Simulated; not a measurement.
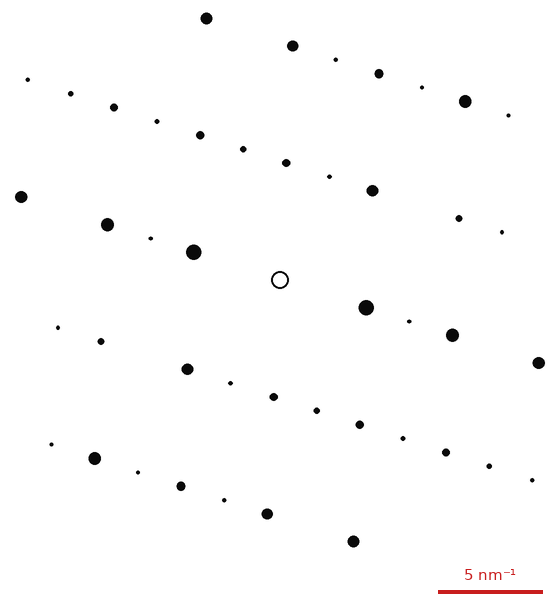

Computed electron diffraction pattern, 300 kV, single scattering only, B = 0.5 Å².

It belongs to Ta, space group R-3m (No. 166), a = 5.59 Å, c = 28.40 Å (hexagonal axes). Structure: the geometry relaxed with the program, DFT PBEsol, scalar-relativistic, plane waves, PAW; the starting structure was generated, so it need not be a known form of this composition.

Q: Determine the zone axis from the geometry of the pattern.

A: The spots form an oblique net whose two shortest vectors correspond to d = 4.58 Å and 1.81 Å, 82.2° apart. They index as 1 0 -2 (itself too weak to see) and -1 3 2 (weak), so the zone axis is [201] (or an equivalent direction of <201>). The zone [101] gives nearly the same net, so geometry alone does not settle it; this pattern was computed for [201].

Q: Which reflections of this zone are missing, and why?

A: The lattice centring (R) removes all reflections that break −h + k + l = 3n; reflections such as 1 0 -2, 1 3 -2, 5 0 -10 are allowed by the space group alone, but for these atoms absent or too weak to see.

The PBEsol cell relaxation behind this (12 atoms in its input) took 3.6 min of wall time on one thread (processor not recorded). The program was a development build.
